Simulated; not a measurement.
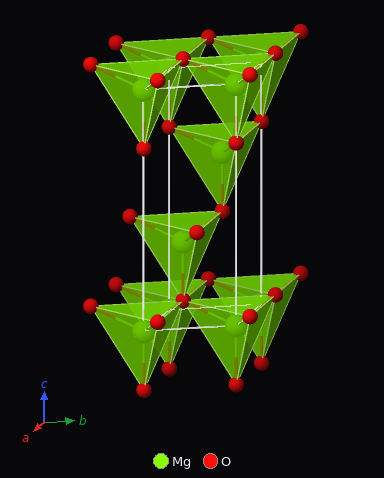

Polyhedral representation of a periodic structure, projected slightly off an axis. The conventional unit cell is outlined; an atom on or near a face, edge or corner is repeated at each equivalent position. Some atoms of the next cells are drawn as well.

MgO, space group R3m (No. 160), a = 3.098 Å, b = 3.098 Å, c = 8.081 Å, α = 90.00°, β = 90.00°, γ = 120.00°. The model was built from a structure type filled with these elements by a generator (whether the compound takes this form wasn't checked). The cell was then strained or its atoms displaced on purpose. A calculation with the program used it as input.

This one geometry was computed with an electronic-structure code (DFT, plane waves, PAW) at three levels of theory: PBE, r2SCAN and HSE06. It was relaxed with r2SCAN and then strained.

**Which level gives the highest pressure at this volume, and what does that say about its equilibrium volume?**

Highest: PBE (12.3 GPa), which points to the largest equilibrium volume. Lowest, with the smallest volume: r2SCAN (8.2 GPa) and HSE06 (8.2 GPa). Levels within 0.5 GPa of each other can't be told apart.

**How does the band gap change with the level of theory?**

PBE: a gap of 3.81 eV, direct; r2SCAN: a gap of 4.50 eV, direct; HSE06: a gap of 5.45 eV, direct.

**Collect the results in a table.**

| level | cutoff (eV) | k-mesh of the run's cell | gap (eV) | pressure (GPa) |
| --- | --- | --- | --- | --- |
| PBE | 420 | 10×10×10 | 3.81 | 12.3 |
| r2SCAN | 500 | 10×10×10 | 4.50 | 8.2 |
| HSE06 | 420 | 8×8×8 | 5.45 | 8.2 |

Gaps are taken on the k-mesh, the band path or extra points of each run.

Wall time of the runs with 2 atoms in the input: PBE single point, 3.6 s; r2SCAN single point, 7 s; HSE06 single point, 73 s. They ran on 2 threads (processor not recorded). Each time covers all that its run computed. The program was a development build.
